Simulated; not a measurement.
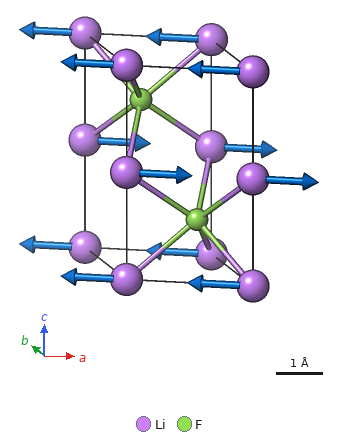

One vibrational mode of crystalline LiF (a generated structure) at the zone centre. The blue arrows give the relative displacements of the atoms. The picture is a ball-and-stick view of the cell of the calculation, seen slightly off an axis.

These are results of DFT PBE, scalar-relativistic, plane waves, PAW, not measurements.

Input file:
```yaml
crystal:
  lattice:
    - [2.8301039193, 0.0, 0.0]
    - [-1.4150519597, 2.4509418894, 0.0]
    - [0.0, 0.0, 4.8775408135]
  atoms:
    - { symbol: Li, position: [0.0, 0.0, 0.0] }
    - { symbol: Li, position: [0.0, 0.0, 0.5] }
    - { symbol: F, position: [0.6666666667, 0.3333333333, 0.25] }
    - { symbol: F, position: [0.3333333333, 0.6666666667, 0.75] }
basis:
  ecutwfc: 420
kpoints:
  mp_grid: { grid: [12, 12, 6] }
hamiltonian:
  xc: pbe
scf:
  occupations: { method: fixed }
output:
  eigenvalues: true
phonons:
  method: dfpt
  dielectric: true
  rigid_motions: translations
  eigenvectors: true
  qmesh: [3, 3, 2]
  temperatures: { t_max: 1000, t_step: 100 }
  qpath:
    path:
      - [[0.0, 0.0, 0.0], [0.5, 0.0, 0.0], [0.33333333, 0.33333333, 0.0], [0.0, 0.0, 0.0], [0.0, 0.0, 0.5], [0.5, 0.0, 0.5], [0.33333333, 0.33333333, 0.5], [0.0, 0.0, 0.5]]
      - [[0.5, 0.0, 0.5], [0.5, 0.0, 0.0]]
      - [[0.33333333, 0.33333333, 0.5], [0.33333333, 0.33333333, 0.0]]
    npoints: 8
```

Launched with:
```bash
dft run input.yaml --threads 1 --pin off --max-ram 2560MiB --backend cpu --events-out ev --progress --plain --runs-dir out
```

Frequencies are those without the non-analytic (LO–TO) term.

What mode is this, and where does it lie in the spectrum?

This is the E₂u mode (doubly degenerate; one member of the set is drawn) at 164 cm⁻¹, the lowest optical level, silent by symmetry (neither infrared- nor Raman-active). The F atoms stay at rest; all motion is along a; atoms of one kind move against one another, with no net shift of their sublattice.

Run time: the PBE phonon run behind this needed 1.9 min of wall time on one thread of AMD EPYC 9R45 (Zen 5), with a peak memory of 1 GiB. The host was shared with other jobs. The program was a development build.
